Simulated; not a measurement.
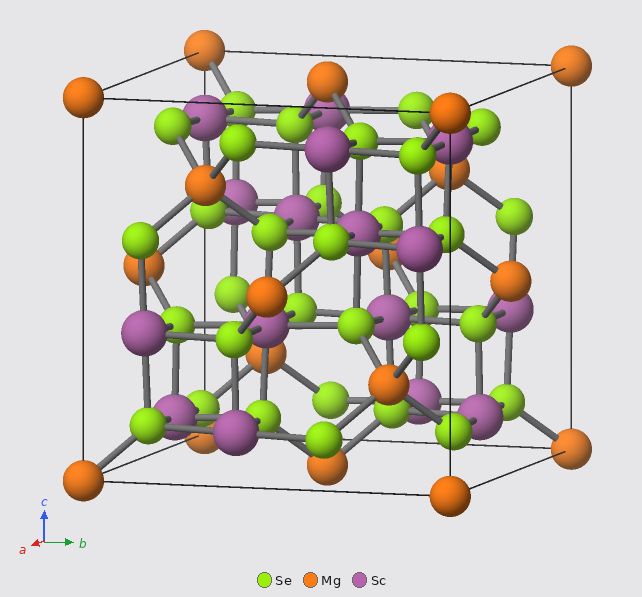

The image is a ball-and-stick drawing of a crystal, viewed slightly off an axis. One conventional unit cell is framed, with atoms on its boundary repeated. Cell: a = 10.99 Å, b = 10.99 Å, c = 10.99 Å, α = 90.00°, β = 90.00°, γ = 90.00°.

Note that this is a generated cell, made by putting these elements into a known structure type (the compound may or may not exist in this form), and that it hasn't been relaxed. A calculation with the program used it as input.

### State composition, symmetry and coordination.

It has the composition MgSc2Se4. Its lattice is face-centred cubic, its space group Fd-3m (No. 227). The structure type is spinel. With Z = 8, the cell contains 8 Mg, 16 Sc, 32 Se. Se is coordinated by three Sc and one Mg (about 2.7 Å to Sc, 2.5 Å to Mg). Mg is linked to four Se in a tetrahedral arrangement at about 2.5 Å. Each Sc has six Se in an octahedral arrangement at about 2.7 Å. The bonds build a three-dimensional framework.

Computational set-up: DFT, PAW plane waves, r2SCAN, a 500 eV plane-wave basis, k-points about 0.25 Å⁻¹ apart, cold smearing of 0.19 eV, no spin polarisation.

### Classify it as metallic or gapped, with the value.

A semiconductor at this level, with a gap of 1.50 eV on the k-mesh.

### What charge does Bader's analysis assign to each element?

Mg +1.66 e; Sc +1.81 e; Se -1.32 e.

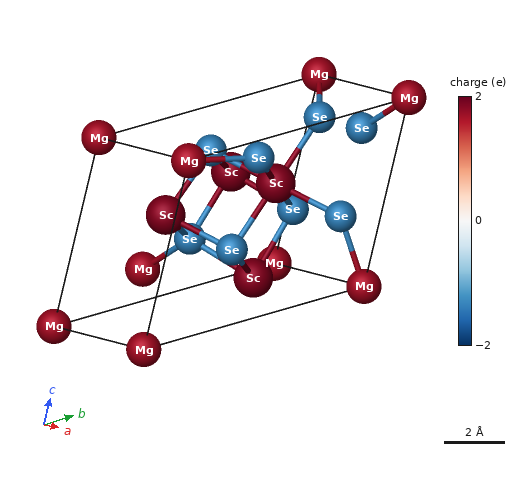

The atoms coloured by those charges. The run's cell of 14 atoms is drawn, so axes and origin can differ from the first picture.

### Is this the optimised geometry for these settings?

No. The largest force is 0.33 eV/Å, on Se. The pressure is 3.8 GPa, so the cell would expand.

Timing: the run behind this (14 atoms in its input) took 2.1 min (wall time) on one thread (processor not recorded). The program was a development build.
